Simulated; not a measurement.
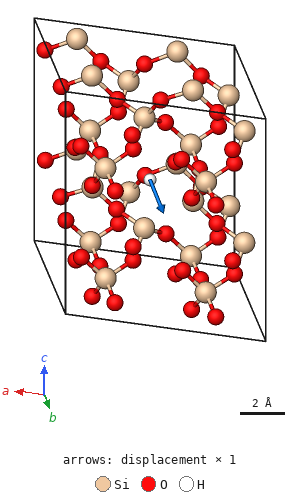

This is a relaxation of a defect cell of composition Si₂₄O₄₇H (cell charge +1). The starting structure is drawn; blue arrows show the displacements, at their true length.

Style: ball-and-stick. Shown: the cell of the calculation (origin shifted), from a free direction.

Theory: DFT, PBEsol, PAW, plane waves. (plane-wave cutoff 420 eV; k-point mesh 1 × 1 × 1; mesh shifted by (0.25, 0.25, 0.25); collinear spin; atoms relaxed in a fixed cell; force threshold 0.03 eV/Å; at most 80 steps)

Which element moves most?

Answer. Hydrogen: up to 1.77 Å, against 0.26 Å for oxygen.

Describe the change and its energy.

Answer. After 12 geometry steps the energy has fallen by 4.928 eV per cell of the calculation. Largest force component: 3.1 eV/Å at the start, 0.021 eV/Å at the end. The H atom moves most: 1.77 Å roughly along [−1 1 −2]. By element the largest moves are H 1.77 Å, O 0.26 Å, Si 0.13 Å. The lattice vectors keep their values. Near-neighbour distances that change, for instance: H–Si 2.435 → 1.649 Å, H–Si 2.344 → 1.690 Å, O–Si 1.703 → 1.616 Å, O–Si 1.575 → 1.655 Å. New near contacts form, among them: H–Si (2.34 → 1.69 Å), H–Si (2.43 → 1.65 Å). Bond angles that change, for instance: Si–O–Si 143.3° → 155.3°, Si–O–Si 147.4° → 156.5°, Si–O–Si 142.0° → 149.9°. The program noted that the starting moments weren't kept. The run took 9.9 s on 1 × NVIDIA GB200 with 8 threads of Arm Neoverse-V2, peak memory 1.8 GiB.

Limits of the set-up: the cell is charged, on a uniform background, and energies carry no finite-size correction.
